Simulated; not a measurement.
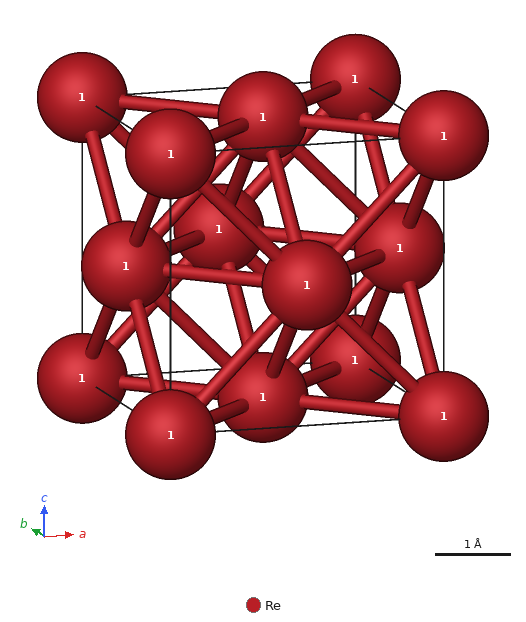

**Figure 1.** The input geometry (ball-and-stick view of the cell 4 times as large as that of the calculation, set on its symmetry axes, seen slightly off an axis; atoms are numbered from 1 in the order of the input). Near neighbours in the crystal (not all of them lie inside the picture): Re has 12 Re at 2.73 Å.

Geometry relaxation, with input and output: Re

The run: geometry relaxation of Re (Fm-3m, 1 atom in the cell). Method and program: DFT, LDA, all-electron LAPW, Dirac equation with spin-orbit coupling.

It belongs to a series of runs on one base structure; here: fcc relaxed, LAPW. Figures and captions count atoms from 1; the log counts them from 0 in places.

## The input
```yaml
crystal:
  lattice:
    - [0.0, 1.9313884284, 1.9313884284]
    - [1.9313884284, 0.0, 1.9313884284]
    - [1.9313884284, 1.9313884284, 0.0]
  atoms:
    - { symbol: Re, position: [0.0, 0.0, 0.0] }
kpoints:
  mp_grid: { grid: [18, 18, 18] }
scf:
  occupations: { method: fermi_dirac, width: 0.05 }
hamiltonian:
  xc: lda
  pseudopotentials: { kind: all_electron, lapw: { basis_error: 0.0005 } }
output:
  forces: true
  stress: true
  eigenvalues: true
  populations: true
relax:
  f_tol: 0.005
  max_steps: 25
  cell: {}
magnetization:
  noncollinear: true
  spin_orbit: true
```

Command:
```bash
dft run input.yaml --threads 2 --pin off --max-ram 5120MiB --backend cpu --events-out ev --progress --plain --runs-dir out
```

## Output
```
The last accepted step is kept in [file] (removed where the run ends without a failure and the disk answers)
Re: projections on atomic orbitals take those of the free atom 1s2 2s2 2p6 3s2 3p6 3d10 4s2 4p6 4d10 4f14 5s2 5p6 5d5 6s2, of charge +0.00 (hamiltonian.pseudopotentials.projection_atoms)
LAPW: plane waves up to 9.323 Å⁻¹, error target 5.0e-4 eV per atom; Dirac's equation on spinors; Re in spheres of 1.325 Å, 45 of its electrons in bands (how accurate: hamiltonian.pseudopotentials.lapw.basis_error, Limitations)
Engine: dft, aarch64-unknown-linux-gnu
Pseudopotentials: kind: all_electron
Pseudopotential: Re, LAPW, valence charge 45, lapw/all_electron/dirac/gaussian/Re, Dirac's equation, gaussian nucleus
Functional definition: SPW92
  exchange = slater_x
  correlation = pw_c
non-collinear run that drives no moment, with spin-orbit: no starting moment large enough to seed its density (crystal.atoms[].spin), no starting occupations that ask for one, no magnetisation constraint and no magnetic field, so the semilocal B_xc is pinned to zero
Crystal: 1 atoms, lattice volume = 14.409 Å³
Basis set: ecut = 331.1738291810691 eV, 181 PW (Γ), exchange–correlation at level 2
Bands: 54, of which v1, the nominal top of the filled ones, is band 45 counted from 1 (44 counted from 0)
Symmetry: 48 space group operations + 48 with time reversal
Magnetic group: BNS 225.117 (UNI 1619), of the structure as read, at distance tolerance 2.4e-5 Å
k-points: 195 of 5832
Non-local potential: Re, projectors of the file, none
Initial density: superposition of atomic densities (chi_scale 0.1, normalization cell)
Initial wavefunctions: plane waves of lowest kinetic energy (no species holds an atomic orbital)
Functional: x = slater, c = lda
iter 1 solved again at ethr=1.85e-4 eV; its pass at ethr=1.00e-1 eV (dr2=8.34e-2 eV) is discarded
SCF iter   1: F=—  HF=-454588.791054 eV  |F-HF|=—  |Δ(HF+E_count)|=         —  Δρ=3.43e-2  dr2=8.37e-2  dr2_m=0.00e0 (ungated)  ethr=1.85e-4  |M|=0.00e0 ∫|m|=0.00e0 μB  β_m=0.30  ⟨swp⟩=3.0  Hψ=64550  notcnv=0
preconditioner: auto → Kerker (q_TF=auto, 3.299 Å⁻¹)  [metal: Δε(μ)=0.023 eV  Ē_g=36.849 eV  σ=0.050 eV  W_gap=0.12  n_scr=14 (ndim 8)  ℏωp=50.8 eV  f_vac=0.000  D(μ)=0.68/eV (n_scr^D=8)]
spin=Noncollinear: Kerker preconditioning applied to the charge; magnetization (m_x, m_y, m_z) channels mix plain (no charge-response kernel on spin).
SCF iter   2: F=—  HF=-454588.642104 eV  |F-HF|=—  |Δ(HF+E_count)|=   1.49e-1  Δρ=2.33e-2  dr2=4.24e-2  dr2_m=0.00e0 (ungated)  ethr=1.85e-4  |M|=0.00e0 ∫|m|=0.00e0 μB  β_m=0.43  ⟨swp⟩=2.0  Hψ=32386  notcnv=0
SCF iter   3: F=—  HF=-454588.594768 eV  |F-HF|=—  |Δ(HF+E_count)|=   4.73e-2  Δρ=1.10e-2  dr2=1.19e-2  dr2_m=0.00e0 (ungated)  ethr=9.42e-5  |M|=0.00e0 ∫|m|=0.00e0 μB  β_m=0.49  ⟨swp⟩=2.0  Hψ=31231  notcnv=0
SCF iter   4: F=—  HF=-454588.592443 eV  |F-HF|=—  |Δ(HF+E_count)|=         —  Δρ=6.03e-3  dr2=4.13e-3  dr2_m=0.00e0 (ungated)  ethr=2.65e-5  |M|=0.00e0 ∫|m|=0.00e0 μB  β_m=0.74  ⟨swp⟩=2.0  Hψ=30887  notcnv=0
the basis was enlarged: its passes take 891.7 KiB over the memory plan, 2 of 2 planned eigensolver slots
iter 5 solved again at ethr=5.94e-7 eV; its pass at ethr=9.17e-6 eV (dr2=2.67e-4 eV) is discarded
SCF iter   5: F=—  HF=-454588.592343 eV  |F-HF|=—  |Δ(HF+E_count)|=   1.00e-4  Δρ=1.42e-3  dr2=2.67e-4  dr2_m=0.00e0 (ungated)  ethr=5.94e-7  |M|=0.00e0 ∫|m|=0.00e0 μB  β_m=0.87  ⟨swp⟩=2.0  Hψ=52417  notcnv=0
SCF iter   6: F=—  HF=-454588.592357 eV  |F-HF|=—  |Δ(HF+E_count)|=   1.41e-5  Δρ=3.72e-4  dr2=1.55e-5  dr2_m=0.00e0 (ungated)  ethr=5.92e-7  |M|=0.00e0 ∫|m|=0.00e0 μB  β_m=0.94  ⟨swp⟩=2.0  Hψ=30889  notcnv=0
SCF iter   7: F=—  HF=-454588.592355 eV  |F-HF|=—  |Δ(HF+E_count)|=   1.54e-6  Δρ=8.98e-5  dr2=1.19e-6  dr2_m=0.00e0 (ungated)  ethr=3.45e-8  |M|=0.00e0 ∫|m|=0.00e0 μB  β_m=0.97  ⟨swp⟩=2.0  Hψ=30889  notcnv=0
SCF iter   8: F=-454588.592355 eV  HF=-454588.592355 eV  |F-HF|=1.34e-8  |Δ(HF+E_count)|=   3.09e-7  Δρ=2.21e-5  dr2=4.76e-8  dr2_m=0.00e0 (ungated)  ethr=2.64e-9  |M|=0.00e0 ∫|m|=0.00e0 μB  ⟨swp⟩=2.0  Hψ=30891  notcnv=0
SCF 1 converged in 8 iterations: F = -454588.592355 eV  dr2 = 4.76e-8
relax step   1: F+E_penalty+E_count = -454588.59235510 eV  Δ(F+E_penalty+E_count) = +0.000e0 eV  max|allowed force component| = 0.000e0 eV/Å  Δτ_max = 0.0000 Å  P = +0.009 GPa  Ω = 14.409 Å³  (8 SCF iters, accepted)
Initial density: handed on by an earlier stage of this run
Initial wavefunctions: those handed on with the density
iter 1 solved again at ethr=6.87e-11 eV; its pass at ethr=1.00e-1 eV (dr2=3.09e-8 eV) is discarded
SCF iter   1: F=—  HF=-454588.592355 eV  |F-HF|=—  |Δ(HF+E_count)|=         —  Δρ=2.00e-5  dr2=4.53e-8  dr2_m=0.00e0 (ungated)  ethr=6.87e-11  |M|=0.00e0 ∫|m|=0.00e0 μB  β_m=0.30  ⟨swp⟩=6.6  Hψ=71254  notcnv=0  reapply=42
preconditioner: auto → Kerker (q_TF=auto, 3.299 Å⁻¹)  [metal: Δε(μ)=0.025 eV  Ē_g=37.556 eV  σ=0.050 eV  W_gap=0.12  n_scr=14 (ndim 8)  ℏωp=50.8 eV  f_vac=0.000  D(μ)=0.79/eV (n_scr^D=8)]
spin=Noncollinear: Kerker preconditioning applied to the charge; magnetization (m_x, m_y, m_z) channels mix plain (no charge-response kernel on spin).
SCF iter   2: F=-454588.592355 eV  HF=-454588.592355 eV  |F-HF|=4.42e-9  |Δ(HF+E_count)|=   1.69e-9  Δρ=1.70e-5  dr2=3.40e-8  dr2_m=0.00e0 (ungated)  ethr=6.87e-11  |M|=0.00e0 ∫|m|=0.00e0 μB  ⟨swp⟩=2.0  Hψ=30889  notcnv=0
SCF 2 converged in 2 iterations: F = -454588.592355 eV  dr2 = 3.40e-8
relax step   2: F+E_penalty+E_count = -454588.59235511 eV  Δ(F+E_penalty+E_count) = -7.276e-9 eV  max|allowed force component| = 0.000e0 eV/Å  Δτ_max = 0.0000 Å  P = +0.009 GPa  Ω = 14.409 Å³  stress off target by 8.51e-3 GPa  SCF on the basis re-selected at this cell (its energy is not comparable with the rows above)  (2 SCF iters)
```

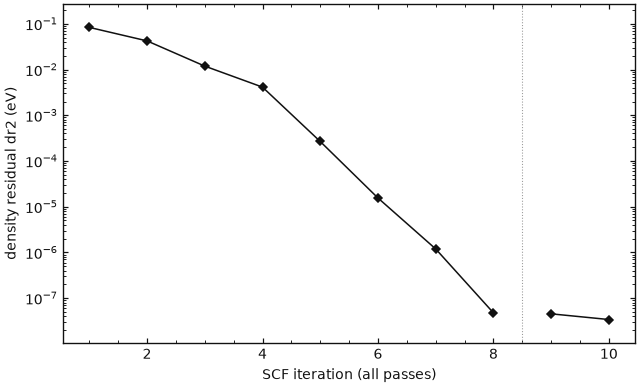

**Figure 2.** Convergence of the self-consistent field: density residual dr2 against the SCF iteration. The dotted lines part the SCF passes of the relaxation: geometry steps, rejected trials and re-solves on a re-selected basis. The passes take 8 and 2 iterations.

```
basis re-selected at this cell: Δ(F+E_penalty+E_count) = -7.276e-9 eV, ΔP = -0.000 GPa vs the last step (what re-selecting the basis moved, after the strain that the cell walked since its last selection, with what the two solves' SCF thresholds leave and, on support functions, any second-order correction that the steps lacked; it is no measure of the basis error at this ecutwfc). This SCF's stress stands 8.51e-3 GPa from its target on what of the cell is left free (relax.cell.stress_tol is 5.00e-2 GPa) and its largest allowed force component is 0.00e0 eV/Å (relax.f_tol is 5.00e-3 eV/Å): within both
SCF converged after 2 iterations
Magnetization: |M| = 0.0000 μB,  M = (+0.0000, +0.0000, +0.0000) μB
Absolute magnetization: 0.0000 μB (∫|m|)
  site 0: m = (+0.0000, +0.0000, +0.0000) μB, |m| = 0.0000 μB  (R = 1.32 Å)
Free energy (F): -454588.592355 eV
Harris-Foulkes:  -454588.592355 eV  (|F-HF|=4.42e-9)
Internal energy: -454588.585796 eV  (E = F + TS)
E sigma→0 (E₀):  -454588.589076 eV
Entropy (-TS):   -0.006559 eV (-6.559 meV/atom)
Fermi energy:    31.463124 eV
--- Per-component energies (eV) ---
  E_band       = -4695.650674
  E_kinetic    = 513672.808690
  E_xc         = -8805.052570
  E_electrostatic = -959456.341917  (all electrons and nuclei)
  E_smearing   = -0.006559  (= −TS)
  E_closure    = 0.000000  (closes the sum)
  E_atoms      = -454575.465645  (free atoms, spherical and without spin; not in F)
  Σ components = -454588.592355   (vs F -454588.592355, Δ=0.00e0)
  Basis errors (estimates in eV, not in F): energy 1.2e-4 per atom: plane waves 1.0e-4 (5.5e-5 summed), levels above the bands 3.6e-119, relativity 1.2e-8, radial functions 1.9e-5, core shells 3.7e-8; eigenvalues (radial functions only) 8.1e-7; not estimated: angular momenta, meshes, grids; target (lapw.basis_error) 5.0e-4; muffin-tin radii Re 1.325 Å
--- Forces (eV/Å), atoms counted from 1 ---
  atom   1  Re    -0.00000000    -0.00000000    -0.00000000
  max |Σ_I F_I| component: 3.45e-25 eV/Å
--- Stress (GPa, compression-positive) ---
        0.008506      -0.000000       0.000000
       -0.000000       0.008506      -0.000000
        0.000000      -0.000000       0.008506
  P = ⅓ Tr σ = 0.0085 GPa (0.085 kbar)
--- Band table (eV; the first three rows and the last of 195) ---
  k-point 0: bands = ["-461.6120", "-461.6120", "-388.5315", "-388.5315", "-388.5315", "-388.5315", "-225.6292", "-225.6292", "-225.6292", "-225.6292", "-212.1271", "-212.1271", "-212.1271", "-212.1271", "-212.1177", "-212.1177", "-48.4175", "-48.4175", "-17.9987", "-17.9987", "-6.8495", "-6.8495", "-6.8495", "-6.8495", "-6.8320", "-6.8320", "-6.6413", "-6.6413", "-6.6413", "-6.6413", "-4.3436", "-4.3436", "-4.3217", "-4.3217", "-4.3166", "-4.3166", "-4.3166", "-4.3166", "21.2339", "21.2339", "29.2440", "29.2440", "29.2440", "29.2440", "29.8476", "29.8476", "32.8476", "32.8476", "32.8476", "32.8476", "44.5677", "44.5677", "49.8903", "49.8903"]
  k-point 1: bands = ["-461.6120", "-461.6120", "-388.5315", "-388.5315", "-388.5315", "-388.5315", "-225.6292", "-225.6292", "-225.6292", "-225.6292", "-212.1271", "-212.1271", "-212.1271", "-212.1271", "-212.1177", "-212.1177", "-48.4136", "-48.4136", "-18.0089", "-18.0089", "-6.8506", "-6.8506", "-6.8493", "-6.8493", "-6.8321", "-6.8321", "-6.6780", "-6.6780", "-6.6481", "-6.6481", "-4.3433", "-4.3433", "-4.3215", "-4.3215", "-4.3170", "-4.3170", "-4.3169", "-4.3169", "21.3836", "21.3836", "29.1969", "29.1969", "29.3003", "29.3003", "29.8725", "29.8725", "32.7715", "32.7715", "32.8048", "32.8048", "44.8571", "44.8571", "49.4881", "49.4881"]
  k-point 2: bands = ["-461.6120", "-461.6120", "-388.5315", "-388.5315", "-388.5315", "-388.5315", "-225.6292", "-225.6292", "-225.6292", "-225.6292", "-212.1271", "-212.1271", "-212.1271", "-212.1271", "-212.1177", "-212.1177", "-48.4023", "-48.4023", "-18.0385", "-18.0385", "-6.8596", "-6.8596", "-6.8490", "-6.8490", "-6.8326", "-6.8326", "-6.7762", "-6.7762", "-6.6677", "-6.6677", "-4.3424", "-4.3424", "-4.3213", "-4.3213", "-4.3182", "-4.3182", "-4.3175", "-4.3175", "21.8143", "21.8143", "29.0081", "29.0081", "29.4412", "29.4412", "30.0171", "30.0171", "32.5868", "32.5868", "32.7219", "32.7219", "45.6380", "45.6380", "48.3008", "48.3008"]
  k-point 194: bands = ["-461.6120", "-461.6120", "-388.5315", "-388.5315", "-388.5315", "-388.5315", "-225.6292", "-225.6292", "-225.6292", "-225.6292", "-212.1271", "-212.1271", "-212.1271", "-212.1271", "-212.1177", "-212.1177", "-48.2436", "-48.2436", "-18.4401", "-18.4401", "-7.7182", "-7.7182", "-7.4010", "-7.4010", "-6.8439", "-6.8439", "-6.8425", "-6.8425", "-6.8328", "-6.8328", "-4.3323", "-4.3323", "-4.3300", "-4.3300", "-4.3283", "-4.3283", "-4.3152", "-4.3152", "26.2241", "26.2241", "27.5656", "27.5656", "28.7491", "28.7491", "31.8024", "31.8024", "36.2444", "36.2444", "41.3629", "41.3629", "41.8720", "41.8720", "43.1431", "43.1431"]
--- Relaxed structure (1 steps of the walk, 1 accepted, 1 SCFs on fresh bases) ---
  F+E_penalty+E_count = -454588.59235511 eV   max|allowed force component| = 0.000e0 eV/Å   (the final SCF, on the basis selected at the relaxed cell)
  cell:  # Å, volume = 14.4092 Å³
    - [0.0, 1.9313884284, 1.9313884284]
    - [1.9313884284, 0.0, 1.9313884284]
    - [1.9313884284, 1.9313884284, 0.0]
  atoms:
    - { symbol: Re, position: [0.0, 0.0, 0.0] }
--- Löwdin populations: 1 site ---
  site symbol       q [e]
     0     Re     74.7641
  spilling = 0.003145 (of n_electrons = 75.000000)
```

## Trajectory as extended XYZ (Å, eV, eV/Å), 2 frames, from step=1 to step=2
```
1
Lattice="0.0000 1.9314 1.9314 1.9314 0.0000 1.9314 1.9314 1.9314 0.0000" Properties=species:S:1:pos:R:3:forces:R:3 step=1 energy=-454588.59235 pressure_GPa=0.01
Re    0.0000    0.0000    0.0000    0.0000   0.0000   0.0000
1
Lattice="0.0000 1.9314 1.9314 1.9314 0.0000 1.9314 1.9314 1.9314 0.0000" Properties=species:S:1:pos:R:3:forces:R:3 step=2 energy=-454588.59235 pressure_GPa=0.01
Re    0.0000    0.0000    0.0000    0.0000   0.0000   0.0000
```

## Results in brief

- outcome: converged
- space group (tolerance 0.01 Å): Fm-3m (225)
- electrons in bands: 45
- free energy: −454588.5924 eV
- Fermi energy: 31.463 eV
- net moment of the cell: 0.00 μB
- integrated absolute moment: 0.00 μB
- pressure: 0.01 GPa
- final volume: 14.41 Å³
- largest force (length of the vector) at the end: under 0.001 eV/Å
- final cell: a = 2.731 Å, b = 2.731 Å, c = 2.731 Å, α = 60.00°, β = 60.00°, γ = 60.00°
- hardware: 2 threads of Arm Neoverse V2, 24 GiB of memory available, shared host
- wall time: 3.9 min (CPU time 7.6 min)
- peak memory: 0.97 GiB
